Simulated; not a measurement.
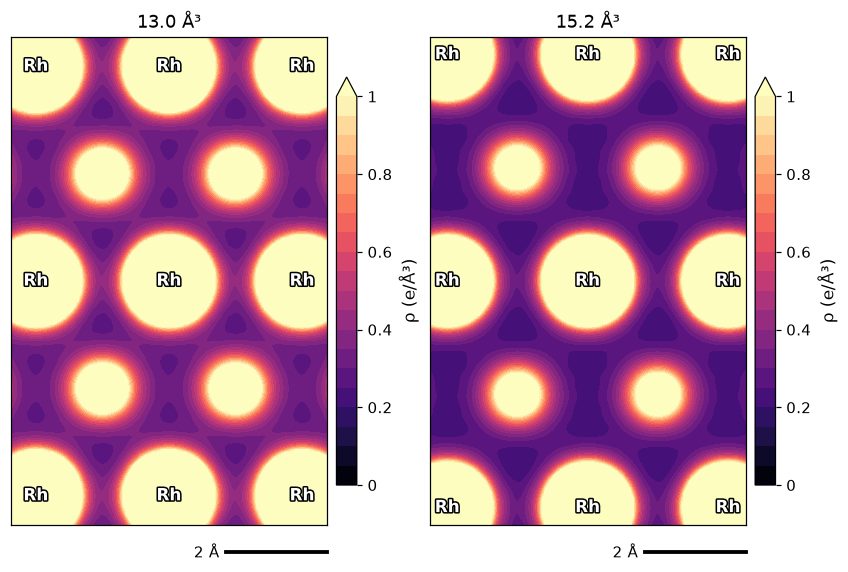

Rh. The valence electron density of cells scaled evenly to different volumes (given per atom above each panel), on the (100) plane of each (indices in the axes of the cell below), at one length scale and on one colour scale.

A generated structure, not necessarily the stable one; the program warned that a starting moment wasn't kept; spin-polarised, but the moments vanished.

Theory: DFT, PBE, plane waves (420 eV) with PAW, scalar-relativistic.

The density is the valence pseudo-density of a PAW calculation; it isn't the true density close to the nuclei.

The largest cell:

```yaml
crystal:
  lattice:
    - [2.79350, 0.00000, 0.00000]
    - [-1.39675, 2.41925, 0.00000]
    - [0.00000, 0.00000, 4.50788]
  atoms:
    - { symbol: Rh, position: [0.33333, 0.66667, 0.25000] }
    - { symbol: Rh, position: [0.66667, 0.33333, 0.75000] }
```

| volume (Å³/atom) | Rh–Rh contact in the plane (Å) | ρ at its midpoint (e/Å³) | 
| --- | --- | --- |
| 12.98 | 2.648 | 0.404 | 
| 14.10 | 2.723 | ? | 
| 15.23 | 2.794 | 0.304 | 

**What values belong in the row with question marks?**

Over the known rows ln ρ falls by 1.95 per Å of Rh–Rh distance (the line through the two), which gives 0.349 e/Å³ at 2.723 Å; the calculation gives 0.348 e/Å³.

Cost: 3 timed runs behind this (inputs of 2 atoms) took 6.5 to 9.6 s of wall time each, on 2 threads of Intel Xeon 6975P-C (Granite Rapids). Launch command: `dft run input.yaml --threads 2 --pin off --max-ram 6144MiB --backend cpu --events-out ev --progress --plain --runs-dir out`. The hosts were shared, and the program was a development build.
